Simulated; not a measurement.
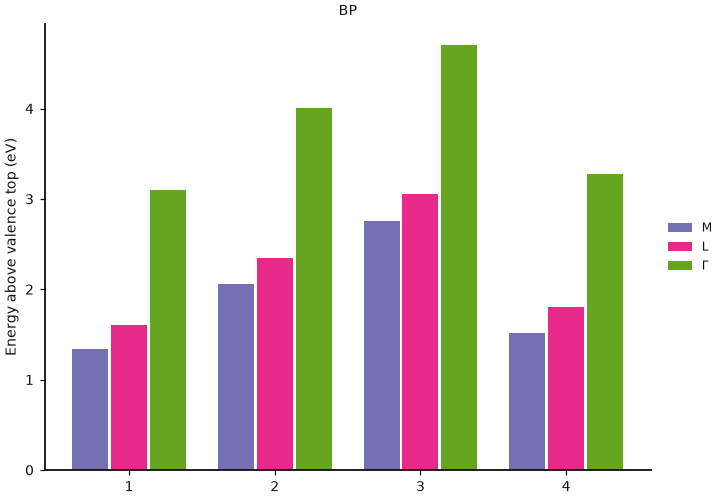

Lowest conduction level at each named k point, counted from the valence-band top at Γ, by several methods on one cell of BP, space group P6_3mc, 8 atoms in the cell, relaxed with r2SCAN; a = 3.199 Å, c = 10.530 Å (hexagonal axes). All runs are without spin-orbit coupling and carry no moments.

> Which column is which method? They are PBE0, r2SCAN, HSE06 and PBE.

1 is PBE; 2 is HSE06; 3 is PBE0; 4 is r2SCAN.

```
method  program  M (eV)  L (eV)  Γ (eV)
   PBE  unnamed    1.34    1.60    3.10
r2SCAN  unnamed    1.52    1.80    3.28
 HSE06  unnamed    2.06    2.35    4.01
  PBE0  unnamed    2.76    3.05    4.70
```

> Does PBE0 shift these levels rigidly from PBE?

The shifts are +1.42 eV at M, +1.45 eV at L and +1.60 eV at Γ, and at points that aren't plotted +1.64 eV (A), +1.51 eV (K) and +1.45 eV (H): over the named points that both runs hold, a spread of 0.22 eV on a mean of 1.51 eV, so one shift describes them only roughly.

Settings. PBE: built-in PAW set, 12×12×4 k mesh, 420 eV cutoff, Fermi-Dirac smearing of 0.02 eV. r2SCAN: built-in PAW set, 12×12×4 k mesh, 500 eV cutoff, fixed occupations. HSE06: built-in PAW set, 6×6×2 k mesh, 420 eV cutoff, fixed occupations. PBE0: built-in PAW set, 6×6×2 k mesh, 420 eV cutoff, fixed occupations.

The usual form of BP is zincblende. r2SCAN, HSE06 and PBE0: the PAW data sets were made with another functional. LDA, GGA and most meta-GGA functionals understate gaps. HSE06 and PBE0: the k mesh is thin for exact exchange.

Wall times with 8 atoms in the input: PBE band structure, 6.5 s on 2 threads; r2SCAN single point, 10 s on 2 threads; PBE0 single point, 45 s on one NVIDIA H100 GPU, with 2 threads; HSE06 single point, 82 s on one NVIDIA H100 GPU, with 2 threads. They ran on 2 threads of AMD EPYC 7R13 (Zen 3), plus one NVIDIA H100 GPU for 2 of the runs. This isn't a like-for-like benchmark. The hosts were shared with other jobs. The program was a development build.
